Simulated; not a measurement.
GdN: band-structure calculation (part 1 of 2)

- system: GdN (slab, 8 atoms in the cell)
- method: DFT PBE, scalar-relativistic, plane waves, PAW, spin-polarised

It belongs to a series of runs on one base structure; here: bands of the relaxed slab. Figures and captions count atoms from 1; the log counts them from 0 in places.

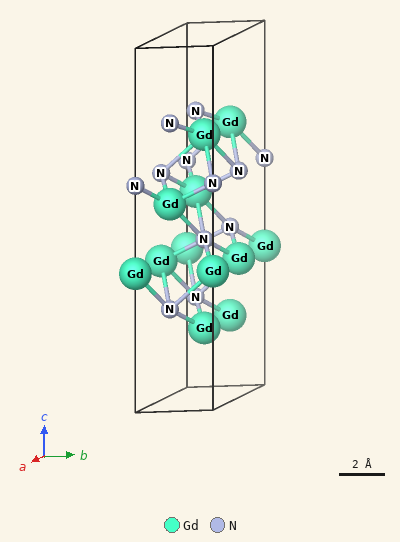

*The structure (ball-and-stick view of the 2 × 1 repeat of the cell, with the vacuum cut short, seen slightly off an axis).*

Near neighbours in the crystal (not all of them lie inside the picture): Gd has 3 N at 2.30 Å; N has 6 Gd at 2.30 to 2.76 Å; Gd has 6 N at 2.16 to 2.76 Å; N has 3 Gd at 2.16 Å.

**Input**
```yaml
crystal:
  lattice:
    - [3.5245063086, 0.0, 0.0]
    - [-1.7622531543, 3.052311999, 0.0]
    - [0.0, 0.0, 25.0721157265]
  atoms:
    - { symbol: Gd, position: [0.3333333333, 0.6666666667, 0.3056447119], spin: 7.51 }
    - { symbol: "N", position: [0.6666666667, 0.3333333333, 0.3483459041] }
    - { symbol: Gd, position: [0.0, 0.0, 0.4219935188], spin: 7.48 }
    - { symbol: "N", position: [0.3333333333, 0.6666666667, 0.4656229183] }
    - { symbol: Gd, position: [0.6666666667, 0.3333333333, 0.538373656], spin: 7.46 }
    - { symbol: "N", position: [0.0, 0.0, 0.5807104706], spin: -0.16 }
    - { symbol: Gd, position: [0.3333333333, 0.6666666667, 0.6549843941], spin: 7.26 }
    - { symbol: "N", position: [0.6666666667, 0.3333333333, 0.6843244261], spin: -0.61 }
basis:
  ecutwfc: 420
kpoints:
  mp_grid: { grid: [12, 12, 1] }
  band_path:
    path:
      - [0.5, 0, 0]
      - [0, 0, 0]
      - [0.3333333333333, 0.3333333333333, 0]
      - [0.5, 0, 0]
    npoints: 12
hamiltonian:
  xc: pbe
scf:
  occupations: { method: gaussian, width: 0.1 }
  lower_state_search: "off"
  n_extra_bands: 42
output:
  forces: true
  eigenvalues: true
  hubbard: { sites: [{ species: Gd, l: f }] }
  populations: true
  fatbands: true
  write_density: true
  write_potential: true
  elf: true
  volumetric_format: npy
magnetization:
  spin_polarized: true
efield:
  axis: 3
  dipole_correction: true
  ramp_width: 0.04
checkpoint:
  read: start.run
  write: ck
  compress: false
  write_wavefunctions: false
  write_every: 100000
```

Run on 4 threads of Arm Neoverse V2, 24 GiB of memory available, shared host.

Command:
```bash
dft run input.yaml --threads 4 --pin off --max-ram 10240MiB --backend cpu --events-out ev --progress --plain --runs-dir out
```

**What the program printed**
```
Warning: checkpoint.read: spin seed differs: saved b120e5485a0f…, current 34565b83d321…; the loaded state replaces the seed-built initial guess (but the starting_ns of a DFT+U solve that opens without the state's occupation matrices), so the run may converge into the producing seed's basin, or, where the symmetry group that follows from this deck's starting moments and starting_ns does not hold the saved magnetisation, lose that magnetisation at its first build. Where atoms have moved since the state was saved, this difference can also decide whether moments are moved with them. A self-consistent run of this deck without the state starts from its starting moments and, under a DFT+U term, its starting_ns
Gd: projections on atomic orbitals take those of the free atom [Kr 4d10] 4f7 5s2 5p6 5d1 6s2, of charge +0.00 (hamiltonian.pseudopotentials.projection_atoms); the dataset's partial waves leave at most 2.5e-4 of an orbital's norm unspanned inside its sphere
scf.n_extra_bands = 42 over 46 filled bands (N_el = 92.0): the run solves 88 bands
Engine: dft, aarch64-unknown-linux-gnu
Pseudopotentials: kind: paw
Pseudopotential: Gd, paw, valence charge 18, recommended cutoff 420 eV (normal), Gd.paw
Pseudopotential: N, paw, valence charge 5, recommended cutoff 420 eV (normal), N.paw
Functional definition: PBE
  parameter kappa = 0.804
  parameter beta = 0.06672455060314922
  exchange = pbe_x(kappa = kappa, mu = beta*pi^2/3)
  correlation = pbe_c(beta = beta)
Crystal: 8 atoms, lattice volume = 269.723 Å³
Basis set: ecut = 420 eV, 5213 PW (Γ), exchange–correlation on 48×48×360 points (8 copies of the dense FFT grid, shifted against one another)
Bands: 88, of which v1, the nominal top of the filled ones, is band 46 counted from 1 (45 counted from 0)
Symmetry: 6 space group operations
k-points: 19 of 144 (time reversal used)
Non-local potential: Gd, projectors of the file, l = 0: 3, l = 1: 2, l = 2: 2, l = 3: 3
Non-local potential: N, projectors of the file, l = 0: 2, l = 1: 2, l = 2: 1
PAW form: soft (Blöchl's): semilocal exchange-correlation on the pseudo side does not see the compensation charge
PAW one-centre angular grid: Gd, 590 points (default); XC on 64 Gauss nodes
PAW one-centre angular grid: N, 110 points (default); XC on 64 Gauss nodes
Initial density: read from a saved state, or passed on in memory by an earlier SCF of this step, an earlier step, the calling program or the single point that the run made first
Stability of the state it starts from, as read at its close in the collinear treatment: not read negative (Ritz values of 1 − χ₀K, real part plus size of imaginary part, from 0.23 to 0.39, by its mixing steps under the symmetry group of the SCF that read it); its run was given moments
Starting moments: Σ|m| = 30.48 μB on 6 of 8 sites; this step starts from the density that it was given
Initial wavefunctions: pseudopotential atomic-orbital guess
Functional: x = pbe(κ = 0.804, μ = 0.2195149727645171), c = pbe(β = 0.06672455060314922)
iter 1 solved again at ethr=8.92e-8 eV; its pass at ethr=3.10e-3 eV (dr2=8.20e-5 eV) is discarded
SCF iter   1: F=—  HF=-38873.268451 eV  |F-HF|=—  |Δ(HF+E_count)|=         —  Δρ=1.92e-6 (↑1.74e-6 ↓1.92e-6)  dr2=8.81e-8  dr2_m=5.62e-9  M=27.638 μB ∫|m|=29.598 μB  β_m=1.20  ethr=8.92e-8  p=-0.126 e·Å  D=-8.47e-2 V/Å  ΔV_dip=2.12 eV  dr2_dipole=6.00e-8  V_vac-E_F(+/−)=5.91/3.79 eV  ⟨swp⟩=4.9  Hψ=26492  notcnv=0
efield: sawtooth ramp at fractional position 0.9800 (handed on by an earlier solve), width 0.0400; the density the first Hamiltonian is built on has a dipole p = -0.126 e·Å; the dipole correction subtracts the counter field D = -8.47e-2 V/Å, which shifts the + side's vacuum level by +2.12 eV against the − side's; the planar-averaged density in the ramp window peaks in size at 4.1e-6 e/Å³
preconditioner: auto → LDOS  [metal: Δε(μ)=0.013 eV  Ē_g=13.556 eV  σ=0.100 eV  W_gap=0.08  n_scr=60 (ndim 8)  ℏωp=20.7 eV  f_vac=0.488  D(μ)=4.78/eV (n_scr^D=14)]
spin=Collinear: LDOS preconditioning applied to the charge; magnetization (m = ρ↑ − ρ↓) channel mixes plain (no charge-response kernel on spin).
SCF iter   2: F=—  HF=-38873.268450 eV  |F-HF|=—  |Δ(HF+E_count)|=   8.54e-7  Δρ=2.80e-6 (↑2.80e-6 ↓1.31e-6)  dr2=6.42e-7  dr2_m=4.05e-9  M=27.638 μB ∫|m|=29.597 μB  β_m=0.30  ethr=9.58e-11  p=-0.126 e·Å  D=-8.47e-2 V/Å  ΔV_dip=2.12 eV  dr2_dipole=4.39e-7  V_vac-E_F(+/−)=5.91/3.79 eV  ⟨swp⟩=18.8  Hψ=25594  notcnv=0
density mixer auto → msr1: a metal under ldos (density of states about μ 1.24 of a free-electron gas's, 60 screened modes)
SCF iter   3: F=—  HF=-38873.268450 eV  |F-HF|=—  |Δ(HF+E_count)|=   4.78e-9  Δρ=2.18e-6 (↑2.18e-6 ↓8.69e-7)  dr2=4.02e-7  dr2_m=2.56e-9  M=27.638 μB ∫|m|=29.598 μB  β_m=0.61  ethr=9.58e-11  p=-0.126 e·Å  D=-8.47e-2 V/Å  ΔV_dip=2.12 eV  dr2_dipole=2.73e-7  V_vac-E_F(+/−)=5.91/3.79 eV  ⟨swp⟩=1.0  Hψ=3344  notcnv=0
SCF iter   4: F=-38873.268450 eV  HF=-38873.268450 eV  |F-HF|=4.68e-8  |Δ(HF+E_count)|=   7.41e-9  Δρ=1.72e-6 (↑1.34e-6 ↓1.72e-6)  dr2=3.62e-8  dr2_m=3.75e-9  M=27.638 μB ∫|m|=29.598 μB  ethr=9.58e-11  p=-0.126 e·Å  D=-8.47e-2 V/Å  ΔV_dip=2.12 eV  dr2_dipole=2.01e-8  V_vac-E_F(+/−)=5.91/3.79 eV  ⟨swp⟩=7.2  Hψ=16455  notcnv=0
SCF 1 converged in 4 iterations: F = -38873.268450 eV  dr2 = 3.62e-8
  greatest PAW one-centre occupation: 0.999 electrons in one spin orbital (limit 2), on the Gd atom at site 0 (counted from 0), in its partial waves of l = 0
NSCF: frozen V_eff on 37 k-points
efield: sawtooth ramp at fractional position 0.9800 (kept from the solve that this one continues, or follows in the run), width 0.0400; the density the first Hamiltonian is built on has a dipole p = -0.126 e·Å; the dipole correction subtracts the counter field D = -8.47e-2 V/Å, which shifts the + side's vacuum level by +2.12 eV against the − side's; the planar-averaged density in the ramp window peaks in size at 4.1e-6 e/Å³
WARN: The output density's exchange-correlation potential varies sharply where the density is thin. Do not read a vacuum level from v_tot or v_xc, or from such a field of the output density. On a cell that repeats whose density bears no net charge and no dipole along the vacuum's axis use v_es (v_loc + v_h of the components); under efield.dipole_correction with no amplitude use v_es + v_field, which holds any external_charges[].barrier, or the levels of the report's work_function block, which leave it out; under a non-zero efield.amplitude the vacuum is tilted and has no level; on a cell that repeats and bears such a dipole with no correction it is tilted too, and efield.dipole_correction with no amplitude gives each side of its ramp a level where efield: is served; in a cell that repeats whose density bears a net charge (total_charge, or a fill off its count) it is curved and has none; of a slab under crystal.periodic whose density bears no net charge use v_es, which has a level on each side, short of where the two are joined; of another it falls or rises all the way out and has none; of a slab beside external_charges read slab_vacuum_level instead, which it has where they leave it neutral. The grid or the basis barely resolves most such structure, and the values can differ between equally converged runs; as a rule a tighter scf.convergence.dr2_threshold does not remove it. Where the density itself ripples (under the LDA too) a higher basis.ecutwfc lessens it. The files hold the spikes' plane waves up to the density's cutoff. Files: v_tot_of_output_density and the like, and their columns of v_z.tsv (output.write_potential); v_xc_of_output_density and the like, and their columns of v_comp_z.tsv (output.write_potential_components). Measured: with its Gaussian average of σ = 0.25 Å subtracted twice, the exchange-correlation potential is over 0.1 eV at 529 of the grid points where the equally averaged density (valence and model cores) is under 1e-3 e/Å³, and 0.954 eV at the most among them, at an averaged density of 2.0e-7 e/Å³. The input density's (outcome.potential() and, of a run that writes arrays, v_tot and v_xc) is over 0.1 eV, so measured, at 70 points of its own thin density, 0.507 eV at the most. See output.write_potential in the manual, Limitations
SCF converged after 4 iterations
Magnetization: 27.6379 μB (59.8189 up, 32.1811 down)
Absolute magnetization: 29.5977 μB (∫|ρ↑−ρ↓|, with the PAW one-centre terms)
Spin contamination: 0.6991 ħ² per cell (⟨S²⟩ above its minimum at these occupations)
Per-site moments (μB) at R_I (Å): [(6.825785199399644, 0.9484736775822497), (-0.0916203984062118, 0.9484736775822497), (6.802310033240519, 0.9529813620620133), (-0.08120860441866862, 0.9529813620620133), (6.779625735099497, 0.9467248785688084), (-0.1482547045797223, 0.9467248785688084), (6.603569352564535, 0.8925499958333033), (-0.5562474242775433, 0.8925499958333033)]
Free energy (F): -38873.268450 eV
Harris-Foulkes:  -38873.268450 eV  (|F-HF|=4.68e-8)
Internal energy: -38873.244556 eV  (E = F + TS)
E sigma→0 (E₀):  -38873.256503 eV
Entropy (-TS):   -0.023894 eV (-2.987 meV/atom)
Fermi energy:    4.300682 eV
Dipole field:    D = -0.084817 V/Å  (p = -0.126427 e·Å, saw-weighted, corrected)
Work function:   Φ+ = 5.9096 eV   Φ− = 3.7830 eV
Levels:          The Fermi level and band energies are counted from a zero that moves with the ramp; work functions are not
--- Per-component energies (eV) ---
  E_band       = -691.054204
  E_kinetic    = 2148.249501
  E_local      = -96409.691284  (includes V_loc(G=0)·N_el)
  E_nonlocal   = 1328.659545
  E_hartree    = 47028.689715
  E_xc         = -1182.945315
  E_vxc        = -1329.523587  (∫ρ·V_xc dr)
  E_paw        = -26299.876183  (= ΣΔE_a)
  E_vpaw       = -483.949996  (= ΣTr[D̂ρ^β])
  E_aug_tail   = 0.000369  (compensation charges beyond the density's cutoff)
  E_efield     = 0.005362  (sawtooth field / dipole correction)
  E_vefield    = -2.173338  (∫n·V_field dr)
  E_ewald      = 34513.663734
  E_smearing   = -0.023894  (= −TS)
  E_closure    = -0.000000  (closes the sum)
  Σ components = -38873.268450   (vs F -38873.268450, Δ=0.00e0)
--- Forces (eV/Å), atoms counted from 1 ---
  atom   1  Gd     0.00000000     0.00000000     0.00672379
  atom   2  N     -0.00000000    -0.00000000    -0.00080640
  atom   3  Gd     0.00000000     0.00000000    -0.00178156
  atom   4  N     -0.00000000    -0.00000000    -0.00730686
  atom   5  Gd     0.00000000     0.00000000    -0.00597181
  atom   6  N     -0.00000000    -0.00000000     0.00480399
  atom   7  Gd     0.00000000     0.00000000     0.00329487
  atom   8  N      0.00000000    -0.00000000     0.00122363
  max |Σ_I F_I| component: 1.80e-4 eV/Å
--- Band table (eV; the first three rows and the last of 38) ---
```

Time and hardware: the PBE single point behind this (8 atoms in its input) took 83 s on 4 threads of Arm Neoverse V2. The machine was shared, and the program was a development build.
